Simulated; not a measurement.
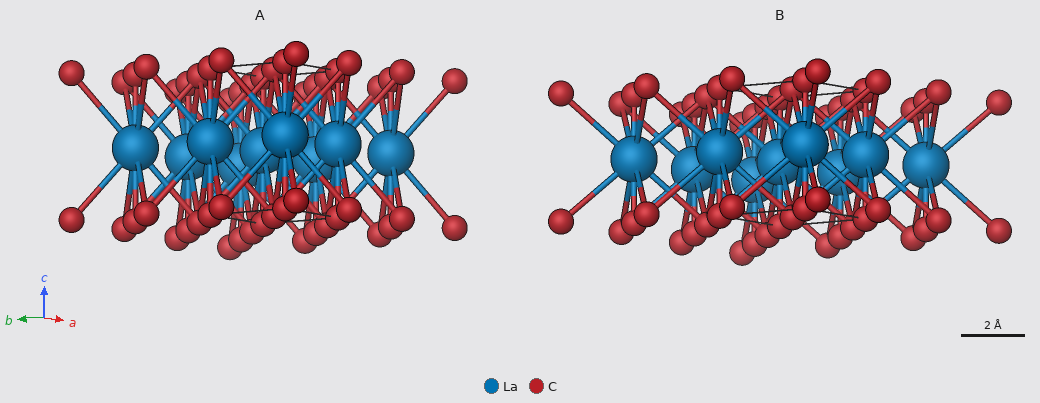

Two geometries of a crystal of LaC$_{2}$ (a generated structure, set up in P4/mmm) (coarse preliminary run), drawn at one scale. One is the start of a relaxation, the other its converged end. Style: ball-and-stick. Shown: the cell of the calculation, repeated 2 × 2 × 1 with one cell outlined, from a free direction.

Method: DFT PBE, scalar-relativistic, plane waves, PAW. Settings: plane-wave cutoff 420 eV; k-point mesh 6 × 6 × 4; occupations gaussian; smearing width 0.1 eV; no spin polarisation; cell and atoms relaxed; force threshold 0.04 eV/Å; at most 70 steps.

### Which one is relaxed?

Structure A is the relaxed one. Over 7 accepted moves (9 points after the start) the energy falls by 0.947 eV per cell of the calculation. All forces vanish by symmetry, so only the cell relaxes. Pressure: 4.22 GPa at the start and −0.08 GPa at the end. At 2 points the geometry stayed and the basis and grid were re-selected for the new cell (energy shift of 13.0 meV per cell of the calculation at most each time). No atom moves by more than 0.005 Å relative to the cell. The volume changes by −12.3 %, with a = b 3.362 → 2.942 Å (−12.5 %), c 4.144 → 4.747 Å (+14.6 %). Near-neighbour distances that change, for instance: La–La 3.362 → 2.942 Å, C–La 2.072 → 2.374 Å. The space group stays P4/mmm (No. 123).

Limits of the set-up: the k-point mesh is coarse for a cell with partly filled bands.

Time and hardware: the PBE cell relaxation behind this (3 atoms in its input) took 33 s of wall time on one thread of Intel Xeon at 2.5 GHz (Skylake/Cascade Lake), with a peak memory of 0.35 GiB. Launch command: `dft run input.yaml --threads 1 --pin off --max-ram 2560MiB --backend cpu --events-out ev --progress --plain --runs-dir out`. The host was shared with other jobs. The program was a development build.
